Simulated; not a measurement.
## What a change does: single-point calculation on RhO2

System: RhO2 (3 atoms in the cell).
Method of run A: DFT PBE+U+J, scalar-relativistic, plane waves, PAW, U = 2 eV, J = 0.7 eV on Rh atom 1 d, spin-polarised.

The structure was built on a prototype by a generator; it need not be a known phase. Text and figures count atoms from 1; the logs count them from 0 in places.

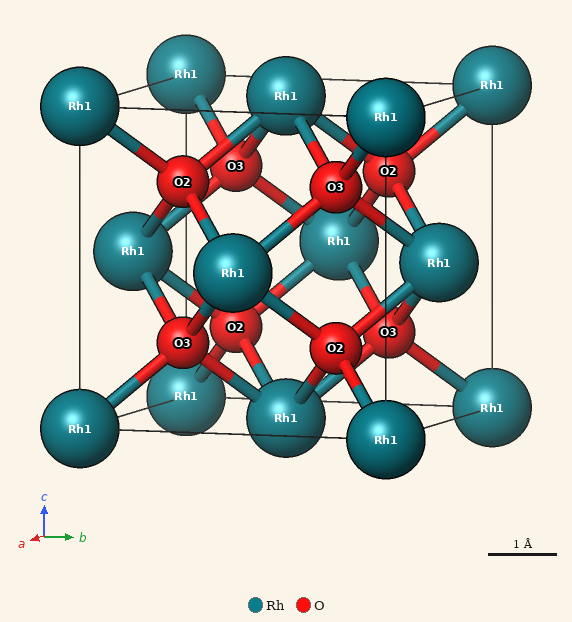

Fig. 1: The structure (ball-and-stick view of the cell 4 times as large as that of the calculation, set on its symmetry axes, seen slightly off an axis; atoms are numbered from 1 in the order of the input). An atom can appear more than once, as a periodic image.

## The input, run A
```yaml
crystal:
  lattice:
    - [0.0, 2.39676113, 2.39676113]
    - [2.39676113, 0.0, 2.39676113]
    - [2.39676113, 2.39676113, 0.0]
  atoms:
    - { symbol: Rh, position: [0.0, 0.0, 0.0], spin: 5.0 }
    - { symbol: O, position: [0.25, 0.25, 0.25] }
    - { symbol: O, position: [0.75, 0.75, 0.75] }
basis:
  ecutwfc: 420
  ecutrho_ratio: 4
kpoints:
  mp_grid: { grid: [7, 7, 7] }
hamiltonian:
  xc: pbe
  hubbard:
    sites:
      - { site: 0, l: d, u: 2.0, j: 0.7, starting_ns: [{ spin: up, occupation_matrix: s0up }, { spin: down, occupation_matrix: s0down }] }
    occupation_matrices:
      s0up:
        matrix:
          - [0.97, 0.0, 0.0, 0.0, 0.0]
          - [0.0, 0.97, 0.0, 0.0, 0.0]
          - [0.0, 0.0, 0.97, 0.0, 0.0]
          - [0.0, 0.0, 0.0, 0.97, 0.0]
          - [0.0, 0.0, 0.0, 0.0, 0.97]
      s0down:
        matrix:
          - [0.02, 0.0, 0.0, 0.0, 0.0]
          - [0.0, 0.02, 0.0, 0.0, 0.0]
          - [0.0, 0.0, 0.02, 0.0, 0.0]
          - [0.0, 0.0, 0.0, 0.02, 0.0]
          - [0.0, 0.0, 0.0, 0.0, 0.02]
    ns_hold: { iters: 12 }
scf:
  occupations: { method: gaussian, width: 0.05 }
  lower_state_search: "off"
  max_iter: 150
output:
  forces: true
  stress: true
  eigenvalues: true
  populations: true
  hubbard: { sites: [{ site: 0, l: d }] }
magnetization:
  spin_polarized: true
```

Launched with:
```bash
dft run input.yaml --threads 2 --pin off --max-ram 3072MiB --backend cpu --events-out ev --progress --plain --runs-dir out
```

Hardware: 2 threads of Arm Neoverse N1, 16 GiB of memory available, shared host.

## Output, shortened to warnings, some set-up lines, iterations and results (run A)
```
Basis set: ecut = 420 eV, 537 PW (Γ), exchange–correlation on 48×48×48 points (8 copies of the dense FFT grid, shifted against one another)
Symmetry: 48 space group operations
k-points: 20 of 343
Initial density: superposition of atomic densities (chi_scale 0.1, normalization cell, long waves kept (reshape's long-wave potential 0.00 eV rms))
[...]
SCF iter   1: F=—  HF=-7529.592726 eV  |F-HF|=—  |Δ(HF+E_count)|=         —  Δρ=1.72e-1 (↑1.72e-1 ↓1.23e-1)  dr2=4.61e0  dr2_m=4.57e0  M=2.749 μB ∫|m|=2.749 μB  β_m=0.30  …
SCF iter   2: F=—  HF=-7529.736445 eV  |F-HF|=—  |Δ(HF+E_count)|=   1.44e-1  Δρ=1.46e-1 (↑1.35e-1 ↓1.46e-1)  dr2=2.81e-1  dr2_m=4.61e0  M=1.584 μB ∫|m|=1.765 μB  β_m=0.30  …
SCF iter   3: F=—  HF=-7530.399402 eV  |F-HF|=—  |Δ(HF+E_count)|=   6.63e-1  Δρ=1.30e-1 (↑1.13e-1 ↓1.30e-1)  dr2=2.55e-1  dr2_m=3.43e0  M=1.001 μB ∫|m|=1.500 μB  β_m=0.30  …
SCF iter   4: F=—  HF=-7530.926573 eV  |F-HF|=—  |Δ(HF+E_count)|=   5.27e-1  Δρ=9.61e-2 (↑9.61e-2 ↓7.47e-2)  dr2=4.55e-1  dr2_m=1.76e0  M=1.000 μB ∫|m|=1.419 μB  β_m=0.30  …
SCF iter   5: F=—  HF=-7531.069679 eV  |F-HF|=—  |Δ(HF+E_count)|=   1.43e-1  Δρ=6.09e-2 (↑6.09e-2 ↓6.04e-2)  dr2=7.04e-3  dr2_m=9.24e-1  M=1.000 μB ∫|m|=1.329 μB  β_m=0.30  …
[... 32 lines ...]
SCF iter  38: F=—  HF=-7533.137542 eV  |F-HF|=—  |Δ(HF+E_count)|=   1.84e-6  Δρ=4.71e-5 (↑4.71e-5 ↓4.59e-5)  dr2=4.33e-9  dr2_m=5.45e-7  M=0.131 μB ∫|m|=0.132 μB  β_m=0.98  …
SCF iter  39: F=-7533.137542 eV  HF=-7533.137542 eV  |F-HF|=2.26e-8  |Δ(HF+E_count)|=   2.95e-7  Δρ=1.39e-5 (↑1.39e-5 ↓1.38e-5)  dr2=8.09e-11  dr2_m=4.86e-8  M=0.131 μB …
SCF iter  40: F=-7533.137542 eV  HF=-7533.137542 eV  |F-HF|=3.46e-9  |Δ(HF+E_count)|=   2.49e-8  Δρ=5.45e-6 (↑5.45e-6 ↓5.44e-6)  dr2=7.76e-12  dr2_m=7.48e-9  M=0.131 μB …
SCF iter  41: F=-7533.137542 eV  HF=-7533.137542 eV  |F-HF|=1.82e-12  |Δ(HF+E_count)|=   4.47e-9  Δρ=1.82e-8 (↑1.52e-8 ↓1.82e-8)  dr2=8.79e-14  dr2_m=3.28e-14  M=0.131 μB …
SCF 1 converged in 41 iterations: F = -7533.137542 eV  dr2 = 8.79e-14
SCF converged after 41 iterations
Magnetization: 0.1307 μB (14.5654 up, 14.4346 down)
Absolute magnetization: 0.1310 μB (∫|ρ↑−ρ↓|, with the PAW one-centre terms)
Spin contamination: 0.0004 ħ² per cell (⟨S²⟩ above its minimum at these occupations)
Per-site moments (μB) at R_I (Å): [(0.09274824686268064, 0.8562081104705277), (0.01041409477101737, 0.8562081104705277), (0.010414094771017488, 0.8562081104705277)]
Free energy (F): -7533.137542 eV
Harris-Foulkes:  -7533.137542 eV  (|F-HF|=1.82e-12)
Internal energy: -7533.134263 eV  (E = F + TS)
E sigma→0 (E₀):  -7533.135903 eV
Entropy (-TS):   -0.003280 eV (-1.093 meV/atom)
Fermi energy:    15.758096 eV
--- Per-component energies (eV) ---
  E_band       = -144.686184
  E_kinetic    = 922.324310
  E_local      = -2374.851321  (includes V_loc(G=0)·N_el)
  E_nonlocal   = 450.671303
  E_hartree    = 832.883081
  E_xc         = -368.616923
  E_vxc        = -465.903394  (∫ρ·V_xc dr)
  E_hubbard    = 1.010379  (on-site DFT+U / exact-exchange correction)
  E_vhub       = -2.757760  (the Hubbard potential's part of the band-sum identity)
  E_paw        = -3901.280996  (= ΣΔE_a)
  E_vpaw       = -339.941234  (= ΣTr[D̂ρ^β])
  E_aug_tail   = 0.005750  (compensation charges beyond the density's cutoff)
  E_ewald      = -3095.279845
  E_smearing   = -0.003280  (= −TS)
  E_closure    = 0.000000  (closes the sum)
  Σ components = -7533.137542   (vs F -7533.137542, Δ=0.00e0)
--- DFT+U+J on-site energies (Liechtenstein; fll double counting; per corrected site; eV) ---
  site 0 (l=d): U=2.0000  J=0.7000  Tr N=7.3516  E_int=40.817543  E_dc=39.807165  E_U=1.010379
--- Specified on-site occupations, and those of the state reported ---
  electrons in the specified blocks: 4.9500 specified, 7.3516 found
  site 0 (l=d) ↓: largest change of an orbital's occupation 0.9569; electrons 0.1000 specified, 3.6240 found; spectral distance 1.6418
  site 0 (l=d) ↑: largest change of an orbital's occupation 0.3784; electrons 4.8500 specified, 3.7276 found; spectral distance 0.6555
--- Forces (eV/Å), atoms counted from 1 ---
  atom   1  Rh    -0.00000000    -0.00000000    -0.00000000
  atom   2  O      0.00000000    -0.00000000     0.00000000
  atom   3  O      0.00000000    -0.00000000    -0.00000000
  max |Σ_I F_I| component: 4.16e-17 eV/Å
--- Stress (GPa, compression-positive) ---
       21.696622      -0.000000       0.000000
       -0.000000      21.696622       0.000000
       -0.000000       0.000000      21.696622
  P = ⅓ Tr σ = 21.6966 GPa (216.966 kbar)
Occupation matrices written to [file]
--- Löwdin populations: 3 sites ---
  site symbol       q [e]    m [muB]
     0     Rh     15.7667     0.1036
     1      O      6.5655     0.0130
     2      O      6.5655     0.0130
[...]
```

The input of run B differs as follows (lines with − go, lines with + come):
```diff
-    ns_hold: { iters: 12 }
+    ns_hold: until_converged
```

Predict how the results change.

Both reach the same energy, so the change doesn't alter the result.

## Output, shortened to warnings, some set-up lines, iterations and results (run B)
```
Basis set: ecut = 420 eV, 537 PW (Γ), exchange–correlation on 48×48×48 points (8 copies of the dense FFT grid, shifted against one another)
Symmetry: 48 space group operations
k-points: 20 of 343
Initial density: superposition of atomic densities (chi_scale 0.1, normalization cell, long waves kept (reshape's long-wave potential 0.00 eV rms))
[...]
SCF iter   1: F=—  HF=-7529.592726 eV  |F-HF|=—  |Δ(HF+E_count)|=         —  Δρ=1.72e-1 (↑1.72e-1 ↓1.23e-1)  dr2=4.61e0  dr2_m=4.57e0  M=2.749 μB ∫|m|=2.749 μB  β_m=0.30  …
SCF iter   2: F=—  HF=-7529.736445 eV  |F-HF|=—  |Δ(HF+E_count)|=   1.44e-1  Δρ=1.46e-1 (↑1.35e-1 ↓1.46e-1)  dr2=2.81e-1  dr2_m=4.61e0  M=1.584 μB ∫|m|=1.765 μB  β_m=0.30  …
SCF iter   3: F=—  HF=-7530.399402 eV  |F-HF|=—  |Δ(HF+E_count)|=   6.63e-1  Δρ=1.30e-1 (↑1.13e-1 ↓1.30e-1)  dr2=2.55e-1  dr2_m=3.43e0  M=1.001 μB ∫|m|=1.500 μB  β_m=0.30  …
SCF iter   4: F=—  HF=-7530.926573 eV  |F-HF|=—  |Δ(HF+E_count)|=   5.27e-1  Δρ=9.61e-2 (↑9.61e-2 ↓7.47e-2)  dr2=4.55e-1  dr2_m=1.76e0  M=1.000 μB ∫|m|=1.419 μB  β_m=0.30  …
SCF iter   5: F=—  HF=-7531.069679 eV  |F-HF|=—  |Δ(HF+E_count)|=   1.43e-1  Δρ=6.09e-2 (↑6.09e-2 ↓6.04e-2)  dr2=7.04e-3  dr2_m=9.24e-1  M=1.000 μB ∫|m|=1.329 μB  β_m=0.30  …
[... 22 lines ...]
SCF iter  28: F=-7533.137542 eV  HF=-7533.137542 eV  |F-HF|=3.87e-8  |Δ(HF+E_count)|=   2.34e-9  Δρ=1.84e-5 (↑1.84e-5 ↓1.73e-5)  dr2=1.04e-9  dr2_m=8.03e-8  M=0.131 μB …
SCF iter  29: F=-7533.137542 eV  HF=-7533.137542 eV  |F-HF|=6.73e-11  |Δ(HF+E_count)|=   4.94e-8  Δρ=7.82e-7 (↑7.82e-7 ↓7.73e-7)  dr2=4.35e-11  dr2_m=1.38e-10  M=0.131 μB …
SCF iter  30: F=-7533.137542 eV  HF=-7533.137542 eV  |F-HF|=2.00e-11  |Δ(HF+E_count)|=  8.28e-11  Δρ=4.25e-7 (↑4.25e-7 ↓4.04e-7)  dr2=1.62e-12  dr2_m=4.26e-11  M=0.131 μB …
SCF iter  31: F=-7533.137542 eV  HF=-7533.137542 eV  |F-HF|=1.82e-12  |Δ(HF+E_count)|=  2.55e-11  Δρ=1.26e-7 (↑1.26e-7 ↓1.10e-7)  dr2=1.09e-12  dr2_m=3.31e-12  M=0.131 μB …
SCF 1 converged in 31 iterations: F = -7533.137542 eV  dr2 = 1.09e-12
SCF converged after 31 iterations
Magnetization: 0.1307 μB (14.5654 up, 14.4346 down)
Absolute magnetization: 0.1310 μB (∫|ρ↑−ρ↓|, with the PAW one-centre terms)
Spin contamination: 0.0004 ħ² per cell (⟨S²⟩ above its minimum at these occupations)
Per-site moments (μB) at R_I (Å): [(0.09274767307904638, 0.8562081104705277), (0.010414347513128063, 0.8562081104705277), (0.010414347513127966, 0.8562081104705277)]
Free energy (F): -7533.137542 eV
Harris-Foulkes:  -7533.137542 eV  (|F-HF|=1.82e-12)
Internal energy: -7533.134263 eV  (E = F + TS)
E sigma→0 (E₀):  -7533.135903 eV
Entropy (-TS):   -0.003280 eV (-1.093 meV/atom)
Fermi energy:    15.758094 eV
--- Per-component energies (eV) ---
  E_band       = -144.686193
  E_kinetic    = 922.324310
  E_local      = -2374.851349  (includes V_loc(G=0)·N_el)
  E_nonlocal   = 450.671314
  E_hartree    = 832.883102
  E_xc         = -368.616922
  E_vxc        = -465.903393  (∫ρ·V_xc dr)
  E_hubbard    = 1.010379  (on-site DFT+U / exact-exchange correction)
  E_vhub       = -2.757760  (the Hubbard potential's part of the band-sum identity)
  E_paw        = -3901.281000  (= ΣΔE_a)
  E_vpaw       = -339.941238  (= ΣTr[D̂ρ^β])
  E_aug_tail   = 0.005750  (compensation charges beyond the density's cutoff)
  E_ewald      = -3095.279845
  E_smearing   = -0.003280  (= −TS)
  E_closure    = -0.000000  (closes the sum)
  Σ components = -7533.137542   (vs F -7533.137542, Δ=0.00e0)
--- DFT+U+J on-site energies (Liechtenstein; fll double counting; per corrected site; eV) ---
  site 0 (l=d): U=2.0000  J=0.7000  Tr N=7.3516  E_int=40.817546  E_dc=39.807167  E_U=1.010379
--- Specified on-site occupations, and those of the state reported ---
  electrons in the specified blocks: 4.9500 specified, 7.3516 found
  site 0 (l=d) ↓: largest change of an orbital's occupation 0.9569; electrons 0.1000 specified, 3.6240 found; spectral distance 1.6418
  site 0 (l=d) ↑: largest change of an orbital's occupation 0.3784; electrons 4.8500 specified, 3.7276 found; spectral distance 0.6555
--- Forces (eV/Å), atoms counted from 1 ---
  atom   1  Rh    -0.00000000     0.00000000     0.00000000
  atom   2  O     -0.00000000    -0.00000000     0.00000000
  atom   3  O      0.00000000     0.00000000     0.00000000
  max |Σ_I F_I| component: 9.25e-18 eV/Å
--- Stress (GPa, compression-positive) ---
       21.696628       0.000000       0.000000
       -0.000000      21.696628       0.000000
        0.000000       0.000000      21.696628
  P = ⅓ Tr σ = 21.6966 GPa (216.966 kbar)
Occupation matrices written to [file]
--- Löwdin populations: 3 sites ---
  site symbol       q [e]    m [muB]
     0     Rh     15.7667     0.1036
     1      O      6.5655     0.0130
     2      O      6.5655     0.0130
[...]
```

## The two runs side by side

| quantity | run A | run B |
| --- | --- | --- |
| outcome | converged | converged |
| free energy per atom (eV) | −2511.0458 | −2511.0458 |
| energy per atom, smearing taken to zero (eV) | −2511.0453 | −2511.0453 |
| gap on the mesh (eV) | 0.00 | 0.00 |
| net moment of the cell (μB) | 0.13 | 0.13 |
| absolute moment of the cell (μB) | 0.13 | 0.13 |
| pressure (GPa) | 21.70 | 21.70 |
| largest force (eV/Å) | 0.000 | 0.000 |
| irreducible k-points | 20 | 20 |
| plane waves at Γ | 537 | 537 |
| wall time (shared host) | 6.6 s | 5.3 s |

For both runs: Warnings: the typed occupations were not kept. The cell is under a pressure of 22 GPa at this level, so it is not at its equilibrium volume.
